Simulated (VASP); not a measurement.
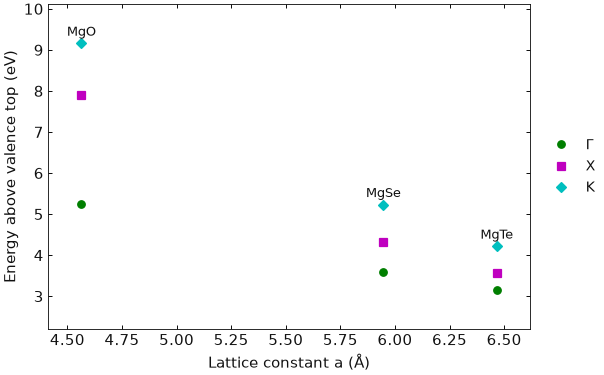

Lowest conduction level at each named k point, counted from the valence-band top at Γ, for three zincblende crystals against the lattice constant, each in a cell relaxed with r2SCAN. All by VASP with HSE06, without spin-orbit coupling, no moments; potentials: VASP PAW recommended PBE set.

Question: How does the value at Γ change from O to Te?

Answer: MgO 5.24, MgSe 3.60 and MgTe 3.16 eV: it falls at each step to the heavier element.

Question: With the valence top at Γ, which of these have their lowest conduction level there too?

Answer: MgO, MgSe and MgTe (direct among these points).

| compound | a (Å) | k mesh | Γ (eV) | X (eV) | K (eV) |
| --- | --- | --- | --- | --- | --- |
| MgO | 4.564 | 6×6×6 | 5.24 | 7.89 | 9.16 |
| MgSe | 5.947 | 6×6×6 | 3.60 | 4.32 | 5.24 |
| MgTe | 6.466 | 6×6×6 | 3.16 | 3.57 | 4.22 |

The PAW data sets were made with another functional. Spin-orbit coupling is left out, which matters for Te and Se. MgO and MgSe: the k mesh is thin for exact exchange. The usual form of MgO is rocksalt. The usual form of MgSe is rocksalt. The usual form of MgTe is wurtzite or NiAs-type.

Cost: of two of the runs behind this (HSE06 single point; inputs of 2 atoms), the shorter needed 6.1 min of wall time and the longer 8.8 min, on one MPI rank of Intel Xeon 6975P-C. Launch command: `mpirun -np 1 vasp_std`. The hosts were shared with other jobs, which can slow a run.
